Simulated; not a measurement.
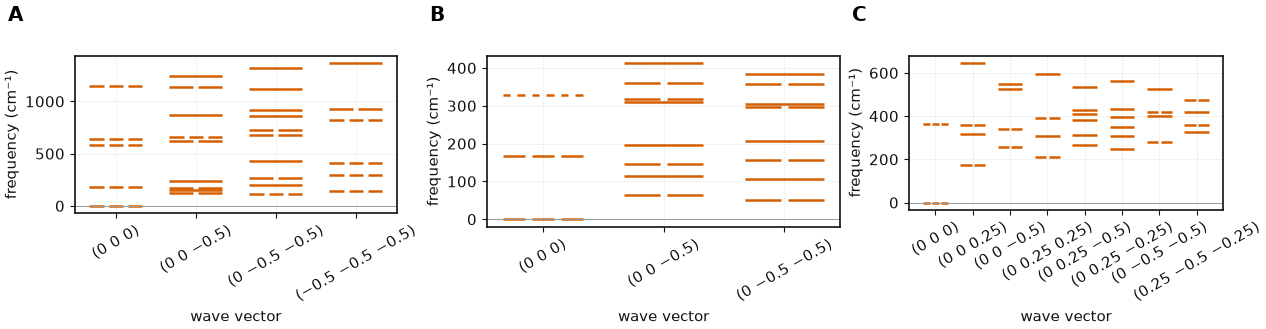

Each panel shows the phonon frequencies at several wave vectors (in fractions of the reciprocal vectors of the given cell) for one of these solids: KMgH₃, Pm-3m (No. 221), 13.0 Å³/atom; Li₃Sb, Fm-3m (No. 225), 17.6 Å³/atom; MgO, Fm-3m (No. 225), 9.6 Å³/atom.

Calculation: harmonic phonon frequencies at the irreducible points of a q mesh with atoms at rest in the given cell, q in fractions of the reciprocal cell vectors, no long-range term at q = 0, imaginary frequencies are negative, the first points where there are many; plane waves with PAW datasets. Level: PBE, no spin polarisation.

Question: Match the panels to the solids.

Answer: A is KMgH₃ (modes from 0.0 to 1369.2 cm⁻¹); B is Li₃Sb (modes from 0.0 to 411.9 cm⁻¹); C is MgO (modes from 0.0 to 647.2 cm⁻¹).

For Li₃Sb, limits of the calculation: response not fully shown to be converged on the k mesh.

Time and hardware: 3 timed runs behind this (PBE phonon) took 2.3 to 4.6 min of wall time each, on one thread of various Arm Neoverse and Intel Xeon processors. The hosts were shared, and the program was a development build.
